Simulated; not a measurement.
## Run report: ZrSi2O6, band-structure calculation

System: ZrSi2O6 (C2, 9 atoms in the cell).
Method: DFT PBE, scalar-relativistic, plane waves, PAW, no spin polarisation.

The structure was made by a generator, so it may or may not be a known phase. Figures and captions count atoms from 1; the log counts them from 0 in places.

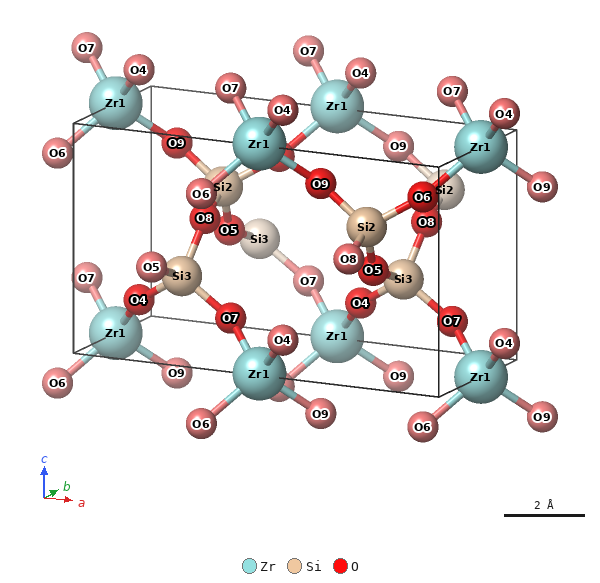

The structure as given in the input (ball-and-stick view of the cell 2 times as large as that of the calculation, set on its symmetry axes, seen slightly off an axis; neighbours outside the cell are drawn fainter; atoms are numbered from 1 in the order of the input). An atom can appear more than once, as a periodic image.

Input:
```yaml
crystal:
  lattice:
    - [4.9871333733, -2.5039236027, -0.0021078262]
    - [4.9871333733, 2.5039236027, -0.0021078262]
    - [-0.1854132125, 0.0, 5.8956963565]
  atoms:
    - { symbol: Zr, position: [0.4572640071, 0.5427359929, 0.0] }
    - { symbol: Si, position: [0.5196215306, 0.9861049307, 0.6547608699] }
    - { symbol: Si, position: [0.0138950693, 0.4803784694, 0.3452391301] }
    - { symbol: O, position: [0.7919416057, 0.4311533578, 0.2025884385] }
    - { symbol: O, position: [0.306343915, 0.1539632941, 0.4309599769] }
    - { symbol: O, position: [0.5688466422, 0.2080583943, 0.7974115615] }
    - { symbol: O, position: [0.124798123, 0.6287370463, 0.1840156362] }
    - { symbol: O, position: [0.8460367059, 0.693656085, 0.5690400231] }
    - { symbol: O, position: [0.3712629537, 0.875201877, 0.8159843638] }
basis:
  ecutwfc: 420
kpoints:
  mp_grid: { grid: [6, 6, 4] }
  band_path:
    path:
      - [[0.0, 0.0, 0.0], [-0.31308427, 0.31308427, 0.0]]
      - [[-0.68691573, -0.31308427, 0.0], [-0.5, -0.5, 0.0], [0.0, 0.0, 0.0], [-0.5, -0.5, 0.5], [-0.69031387, -0.30968613, 0.5]]
      - [[-0.30968613, 0.30968613, 0.5], [0.0, 0.0, 0.5], [0.0, 0.0, 0.0]]
      - [[-0.5, 0.0, 0.5], [0.0, 0.0, 0.0], [-0.5, 0.0, 0.0]]
    npoints: 14
hamiltonian:
  xc: pbe
scf:
  occupations: { method: gaussian, width: 0.02 }
  n_extra_bands: 22
output:
  forces: true
  stress: true
  eigenvalues: true
  populations: true
  dos: { projected: true, de: 0.02, nscf_kmesh: { grid: [9, 9, 6] } }
  bader: true
  write_density: true
  write_potential: true
  elf: true
  volumetric_format: npy
```

Hardware: 1 thread of AMD EPYC (Zen 3), 189 GiB of memory available, shared host.

Launched with:
```bash
dft run input.yaml --threads 1 --pin off --max-ram 2560MiB --backend cpu --events-out ev --progress --plain --runs-dir out
```

The program's output:
```
scf.n_extra_bands = 22 over 28 filled bands (N_el = 56.0): the run solves 50 bands
Engine: dft, x86_64-unknown-linux-gnu
Pseudopotentials: kind: paw
Pseudopotential: Zr, paw, valence charge 12, recommended cutoff 420 eV (normal), Zr.paw
Pseudopotential: Si, paw, valence charge 4, recommended cutoff 420 eV (normal), Si.paw
Pseudopotential: O, paw, valence charge 6, recommended cutoff 420 eV (normal), O.paw
Functional definition: PBE
  parameter kappa = 0.804
  parameter beta = 0.06672455060314922
  exchange = pbe_x(kappa = kappa, mu = beta*pi^2/3)
  correlation = pbe_c(beta = beta)
Crystal: 9 atoms, lattice volume = 147.242 Å³
Basis set: ecut = 420 eV, 2893 PW (Γ), exchange–correlation on 80×80×80 points (8 copies of the dense FFT grid, shifted against one another)
Bands: 50, of which v1, the nominal top of the filled ones, is band 28 counted from 1 (27 counted from 0)
Symmetry: 2 space group operations
Space group: C2 (ITA 5), of the structure as read, at distance tolerance 5.3e-5 Å
k-points: 47 of 144 (time reversal used)
Non-local potential: Zr, projectors of the file, l = 0: 3, l = 1: 2, l = 2: 2, l = 3: 2
Non-local potential: Si, projectors of the file, l = 0: 2, l = 1: 2, l = 2: 2
Non-local potential: O, projectors of the file, l = 0: 2, l = 1: 2, l = 2: 1
PAW form: soft (Blöchl's): semilocal exchange-correlation on the pseudo side does not see the compensation charge
PAW one-centre angular grid: Zr, 590 points (default); XC on 64 Gauss nodes
PAW one-centre angular grid: Si, 110 points (default); XC on 64 Gauss nodes
PAW one-centre angular grid: O, 110 points (default); XC on 64 Gauss nodes
Initial density: superposition of atomic densities (neutral atoms: chi_scale 0, normalization atom), corrected by the library's trained network
Initial wavefunctions: pseudopotential atomic-orbital guess
Functional: x = pbe(κ = 0.804, μ = 0.2195149727645171), c = pbe(β = 0.06672455060314922)
SCF iter   1: F=—  HF=-8871.573127 eV  |F-HF|=—  |Δ(HF+E_count)|=         —  Δρ=2.00e-3  dr2=9.83e-3  ethr=1.77e-3  ⟨swp⟩=6.0  Hψ=11107  notcnv=0  defer=280
preconditioner: auto → Resta (q_TF=auto, 2.322 Å⁻¹)  ε∞=2.4  [insulator: Δε(μ)=5.154 eV  Ē_g=18.934 eV  σ=0.020 eV  W_gap=1.00  n_scr=26 (ndim 8)  ℏωp=22.5 eV  f_vac=0.224  D(μ)=0.00/eV (n_scr^D=0)  ε∞_Penn≈2.4]
SCF iter   2: F=—  HF=-8871.574527 eV  |F-HF|=—  |Δ(HF+E_count)|=   1.40e-3  Δρ=9.75e-4  dr2=9.96e-4  ethr=1.75e-5  ⟨swp⟩=2.0  Hψ=4335  notcnv=0  defer=741
SCF iter   3: F=—  HF=-8871.575209 eV  |F-HF|=—  |Δ(HF+E_count)|=   6.82e-4  Δρ=4.64e-4  dr2=2.89e-4  ethr=1.78e-6  ⟨swp⟩=2.0  Hψ=2577  notcnv=0  defer=741
SCF iter   4: F=—  HF=-8871.575508 eV  |F-HF|=—  |Δ(HF+E_count)|=   3.00e-4  Δρ=2.01e-4  dr2=5.69e-5  ethr=5.15e-7  ⟨swp⟩=2.0  Hψ=2568  notcnv=0  defer=741
SCF iter   5: F=—  HF=-8871.575590 eV  |F-HF|=—  |Δ(HF+E_count)|=   8.17e-5  Δρ=4.30e-5  dr2=2.91e-6  ethr=1.02e-7  ⟨swp⟩=2.0  Hψ=2373  notcnv=0  defer=741
SCF iter   6: F=—  HF=-8871.575594 eV  |F-HF|=—  |Δ(HF+E_count)|=   4.34e-6  Δρ=1.40e-5  dr2=2.24e-7  ethr=5.20e-9  ⟨swp⟩=2.0  Hψ=2447  notcnv=0  defer=741
SCF iter   7: F=—  HF=-8871.575594 eV  |F-HF|=—  |Δ(HF+E_count)|=   1.18e-7  Δρ=9.64e-6  dr2=1.12e-7  ethr=1.79e-10  ⟨swp⟩=18.5  Hψ=18751  notcnv=0
SCF iter   8: F=-8871.575594 eV  HF=-8871.575594 eV  |F-HF|=1.26e-9  |Δ(HF+E_count)|=   2.11e-9  Δρ=2.44e-6  dr2=7.49e-9  ethr=1.79e-10  ⟨swp⟩=8.6  Hψ=11935  notcnv=0
SCF 1 converged in 8 iterations: F = -8871.575594 eV  dr2 = 7.49e-9
  greatest PAW one-centre occupation: 0.996 electrons in one spin orbital (limit 2), on the Zr atom at site 0 (counted from 0), in its partial waves of l = 0
```

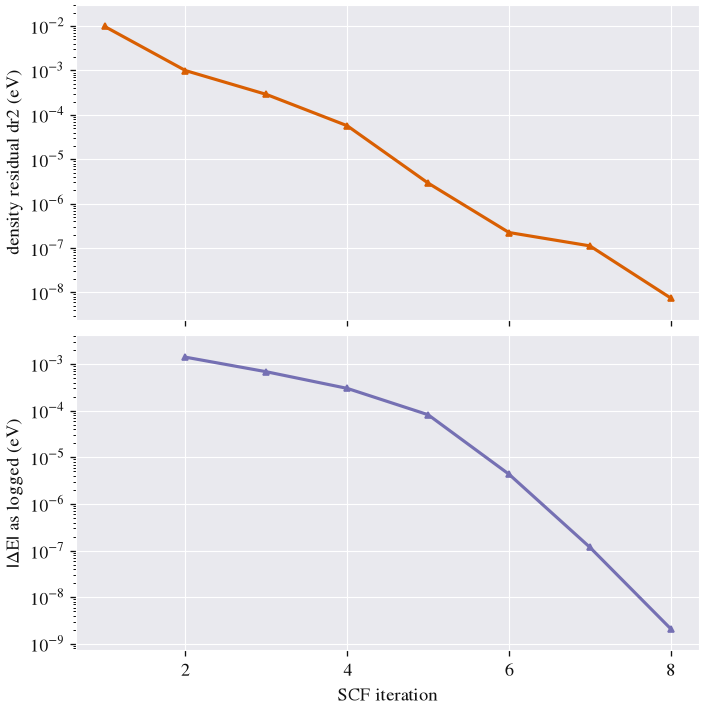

Convergence of the self-consistent field: density residual dr2 and size of the energy change against the SCF iteration. The residual falls at every step.

```
NSCF: frozen V_eff on 130 k-points
NSCF: frozen V_eff on 140 k-points
SCF converged after 8 iterations
Free energy (F): -8871.575594 eV
Harris-Foulkes:  -8871.575594 eV  (|F-HF|=1.26e-9)
Internal energy: -8871.575594 eV  (E = F + TS)
E sigma→0 (E₀):  -8871.575594 eV
Fermi energy:    4.599061 eV
--- Per-component energies (eV) ---
  E_band       = -429.564973
  E_kinetic    = 1485.913153
  E_local      = -4290.186496  (includes V_loc(G=0)·N_el)
  E_nonlocal   = 411.953257
  E_hartree    = 1559.159815
  E_xc         = -717.703549
  E_vxc        = -852.961930  (∫ρ·V_xc dr)
  E_paw        = -4930.848049  (= ΣΔE_a)
  E_vpaw       = -302.616123  (= ΣTr[D̂ρ^β])
  E_aug_tail   = 0.015255  (compensation charges beyond the density's cutoff)
  E_ewald      = -2389.878981
  E_smearing   = -0.000000  (= −TS)
  E_closure    = 0.000000  (closes the sum)
  Σ components = -8871.575594   (vs F -8871.575594, Δ=0.00e0)
--- Forces (eV/Å), atoms counted from 1 ---
  atom   1  Zr     0.00000000    -0.00009867     0.00000000
  atom   2  Si    -0.00124809     0.00329559     0.00111342
  atom   3  Si     0.00124809     0.00329559    -0.00111342
  atom   4  O     -0.00182717     0.00118286     0.00139793
  atom   5  O      0.00331785    -0.00407463    -0.00611625
  atom   6  O      0.00182717     0.00118286    -0.00139793
  atom   7  O     -0.00217319    -0.00035218     0.00110295
  atom   8  O     -0.00331785    -0.00407463     0.00611625
  atom   9  O      0.00217319    -0.00035218    -0.00110295
  max |Σ_I F_I| component: 4.61e-6 eV/Å
--- Stress (GPa, compression-positive) ---
        0.000307       0.000000       0.011712
        0.000000       0.002834       0.000000
        0.011717       0.000000       0.001477
  P = ⅓ Tr σ = 0.0015 GPa (0.015 kbar)
--- Band table (eV; the first three rows and the last of 47) ---
  k-point 0: bands = ["-45.0006", "-23.3495", "-23.3470", "-23.3329", "-16.6774", "-15.2129", "-14.8177", "-14.6826", "-14.1499", "-14.0603", "-5.7551", "-3.2375", "-2.8829", "-2.3138", "-2.0809", "-1.3668", "-0.6042", "-0.3603", "-0.3047", "0.0756", "0.3225", "0.5352", "0.7211", "1.0634", "1.2476", "1.4723", "1.7591", "1.7766", "7.1792", "7.7117", "7.7808", "8.5897", "8.9343", "9.0011", "11.4428", "11.7551", "11.9461", "12.4672", "12.6718", "13.6649", "13.8147", "15.1034", "15.1523", "15.3325", "15.3522", "16.0095", "16.0504", "16.3117", "16.5044", "16.9779"]
  k-point 1: bands = ["-45.0006", "-23.3495", "-23.3473", "-23.3331", "-16.6446", "-15.2176", "-15.0492", "-14.4764", "-14.1583", "-14.0514", "-5.7732", "-3.2175", "-2.8099", "-2.3456", "-2.0265", "-1.4729", "-0.5162", "-0.3344", "-0.2456", "-0.0118", "0.2112", "0.6057", "0.6688", "0.7499", "1.3434", "1.4672", "1.8025", "1.9555", "7.5236", "7.7293", "7.8483", "8.6003", "8.9394", "9.0354", "10.4201", "11.6899", "12.2073", "12.3113", "13.1491", "13.4241", "13.8558", "14.7009", "15.0711", "15.0983", "15.5456", "15.6726", "16.2552", "16.3888", "16.5323", "17.2028"]
  k-point 2: bands = ["-45.0006", "-23.3495", "-23.3476", "-23.3332", "-16.6091", "-15.2406", "-15.1611", "-14.3746", "-14.1657", "-14.0434", "-5.7910", "-3.1965", "-2.7244", "-2.3933", "-1.9440", "-1.5956", "-0.5182", "-0.2031", "-0.1420", "0.0354", "0.0946", "0.1748", "0.6853", "0.8651", "1.2816", "1.4096", "1.9747", "2.0190", "7.6402", "7.7013", "8.6827", "8.8694", "8.9381", "8.9723", "8.9789", "11.6305", "12.2668", "12.7415", "12.8033", "13.3781", "13.9742", "14.6079", "14.6264", "14.9381", "15.4302", "15.9241", "16.1499", "16.1887", "16.9771", "17.0261"]
  k-point 46: bands = ["-45.0005", "-23.3533", "-23.3498", "-23.3345", "-16.6179", "-15.2143", "-14.7994", "-14.4675", "-14.4207", "-14.0972", "-5.7376", "-3.2513", "-2.6432", "-2.5508", "-2.2415", "-1.5900", "-0.3488", "-0.0538", "-0.0116", "0.1682", "0.5266", "0.5353", "0.5941", "0.8068", "1.2258", "1.2768", "1.5548", "1.6871", "7.5192", "8.0919", "8.1956", "8.6193", "8.8830", "10.1799", "10.8562", "10.9458", "11.0033", "12.5853", "12.6262", "12.9364", "12.9557", "13.7171", "14.3750", "14.8010", "16.1138", "16.3826", "16.4693", "16.5790", "17.4612", "17.6856"]
--- Löwdin populations: 9 sites ---
  site symbol       q [e]
     0     Zr     10.3954
     1     Si      2.2644
     2     Si      2.2644
     3      O      6.7265
     4      O      6.8012
     5      O      6.7265
     6      O      6.7320
     7      O      6.8012
     8      O      6.7320
  spilling = 0.009937 (of n_electrons = 56.000000)
--- Bader charges: 9 sites ---
  site symbol  charge [e]  shift [e]
     0     Zr      2.5942     0.0030
     1     Si      3.2732     0.0108
     2     Si      3.2732     0.0108
     3      O     -1.4572     0.0021
     4      O     -1.6545     0.0052
     5      O     -1.4572     0.0021
     6      O     -1.4586     0.0021
     7      O     -1.6545     0.0052
     8      O     -1.4586     0.0021
  estimated error of the sums over rays = 4.9e-4 e
```

File bader_charges.tsv:
```
# site	symbol	x_ang	y_ang	z_ang	partial_charge_e	electrons	volume_ang3	relative_density_drop	shared_charge_e	partial_wave_shift_e
# quadrature_error_electrons = 4.9e-4
0	Zr	4.9871	0.2140	-0.0021	2.59420	37.40580	13.51	-	2.59420	0.00297
1	Si	7.3879	1.1680	3.8571	3.27322	10.72678	3.06	-	3.27322	0.01084
2	Si	2.4010	1.1680	2.0344	3.27323	10.72677	3.06	-	3.27323	0.01084
3	O	6.0622	-0.9034	1.1918	-1.45718	9.45718	20.83	-	-1.45718	0.00206
4	O	2.2157	-0.3815	2.5398	-1.65453	9.65453	19.49	-	-1.65453	0.00516
5	O	3.7267	-0.9034	4.6997	-1.45718	9.45718	20.83	-	-1.45718	0.00206
6	O	3.7239	1.2618	1.0833	-1.45860	9.45860	21.13	-	-1.45860	0.00214
7	O	7.5731	-0.3815	3.3516	-1.65453	9.65453	19.49	-	-1.65453	0.00516
8	O	6.0650	1.2618	4.8082	-1.45860	9.45860	21.13	-	-1.45860	0.00214
```

File populations.tsv:
```
# site	symbol	l	j	q
# orbitals = lowdin
# n_electrons = 56.000000
# spilling = 0.009937
0	Zr	0_4S	-	1.965566
0	Zr	0_5S	-	0.295546
0	Zr	1_4P	-	5.960968
0	Zr	2_4D	-	2.173285
1	Si	0_3S	-	0.712063
1	Si	1_3P	-	1.552364
2	Si	0_3S	-	0.712063
2	Si	1_3P	-	1.552364
3	O	0_2S	-	1.659764
3	O	1_2P	-	5.066716
4	O	0_2S	-	1.617170
4	O	1_2P	-	5.184037
5	O	0_2S	-	1.659764
5	O	1_2P	-	5.066716
6	O	0_2S	-	1.669169
6	O	1_2P	-	5.062802
7	O	0_2S	-	1.617170
7	O	1_2P	-	5.184037
8	O	0_2S	-	1.669169
8	O	1_2P	-	5.062802
```

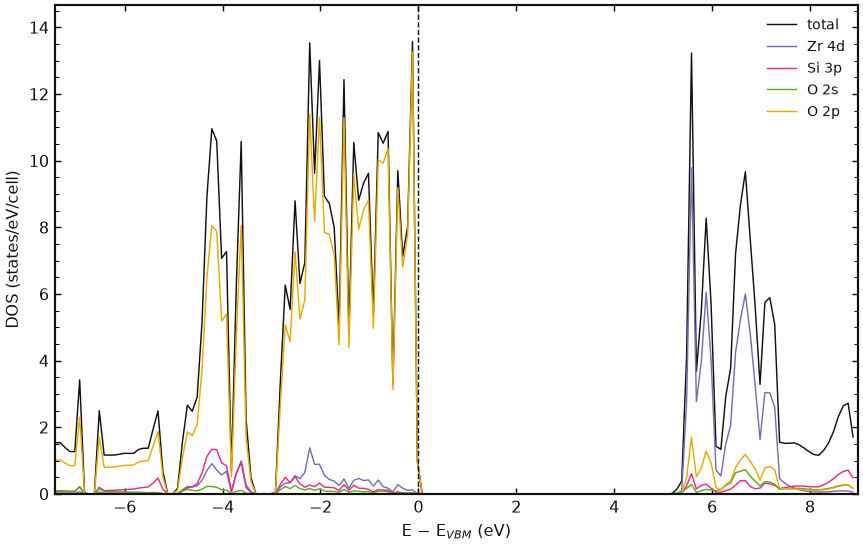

Density of states (projected on Löwdin-orthogonalised atomic shells), with energies from the valence-band top. There is a gap of 5.16 eV on the k-point mesh.

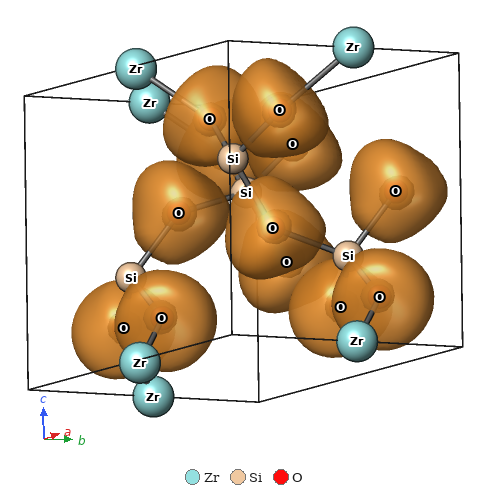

Isosurface of the electron localisation function at 0.65 (orange), seen at an oblique angle. Only the valence region is drawn (cores and ρ < 0.01 e/Å³ removed). Sticks mark near contacts. The outline is the cell set on symmetry axes. Profiles from the grid: Si–O (1.63 Å): the ELF peaks at about 0.85 between the atoms (a polar covalent bond). Zr–O (1.96 Å): the ELF peaks at about 0.80 in the valence shell of O, 0.6 Å from its nucleus, and drops to about 0.25 between the two atoms. The plotted fields are those of the smooth pseudo-waves, so they aren't physical inside the PAW spheres.

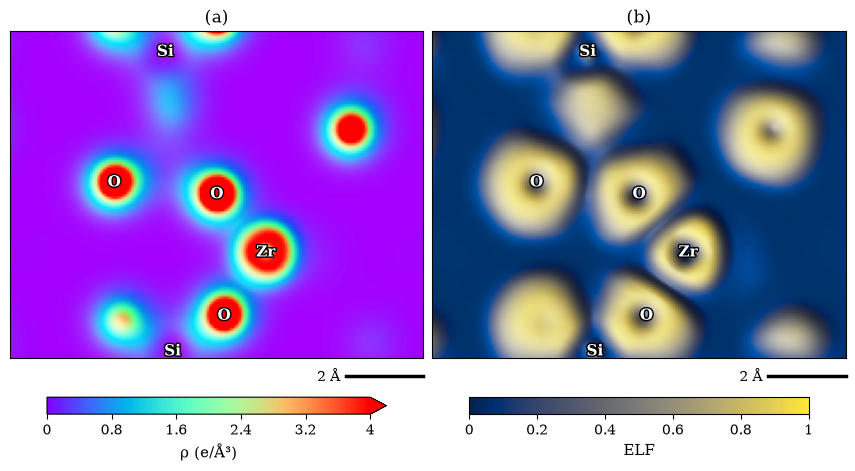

(a) valence electron density; (b) electron localisation function on the (011̄) plane of the conventional cell. Zr–O (1.96 Å): the density is about 0.92 e/Å³ at the midpoint; the ELF peaks at about 0.80 in the valence shell of O, 0.6 Å from its nucleus, and drops to about 0.25 between the two atoms. Away from the nuclei the density in this plane falls to 0.003 e/Å³ at its lowest. The strong features right at Zr lie inside the PAW spheres (semicore, d or f shells) and say nothing about bonding.

Results in brief:

- outcome: converged
- space group (tolerance 0.01 Å): C2 (5)
- electrons treated: 56
- free energy: −8871.5756 eV
- Fermi energy: 4.599 eV
- gap on the k-point mesh: 5.16 eV
- gap on the band path: 5.16 eV
- pressure: 0.00 GPa
- largest force (length of the vector): 0.008 eV/Å
- wall time: 6.1 min
- peak memory: 0.83 GiB
